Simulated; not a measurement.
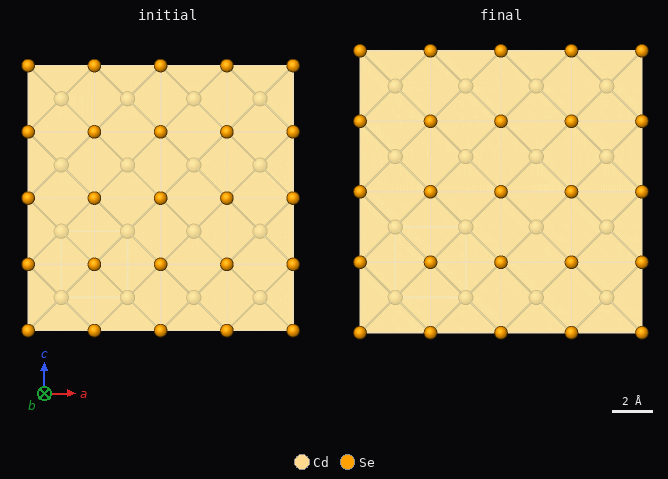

The structure of crystalline CdSe (built on the CsCl type) before (left) and after (right) a relaxation, at one scale.

A polyhedral model of the cell of the calculation, repeated 3 × 1 × 3 with one cell outlined, seen along the b axis.

These are results of DFT, PBE, plane waves, PAW, not measurements. Settings: plane-wave cutoff 420 eV; k-point mesh 8 × 8 × 8; occupations fermi dirac; smearing width 0.02 eV; no spin polarisation; cell and atoms relaxed; force threshold 0.005 eV/Å.

Q: Describe what moved and what it gained.

A: The atoms keep their places relative to the cell (all moves are under 0.005 Å). The volume changes by +20.4 %, with a = b = c 3.344 → 3.557 Å (+6.4 %). Near-neighbour distances that change, for instance: Cd–Se 2.896 → 3.081 Å. The space group stays Pm-3m (No. 221). After 3 accepted moves (4 points after the start) the energy has fallen by 164 meV per atom. All forces vanish by symmetry, so only the cell relaxes. Pressure: 16.46 GPa at the start and 0.02 GPa at the end. At 1 point the geometry stayed and the basis and grid were re-selected for the new cell (energy shift of 0.7 meV per atom at most each time). Cost: 4.1 s on 2 threads of Arm Neoverse V1 (shared host), peak memory 0.34 GiB.
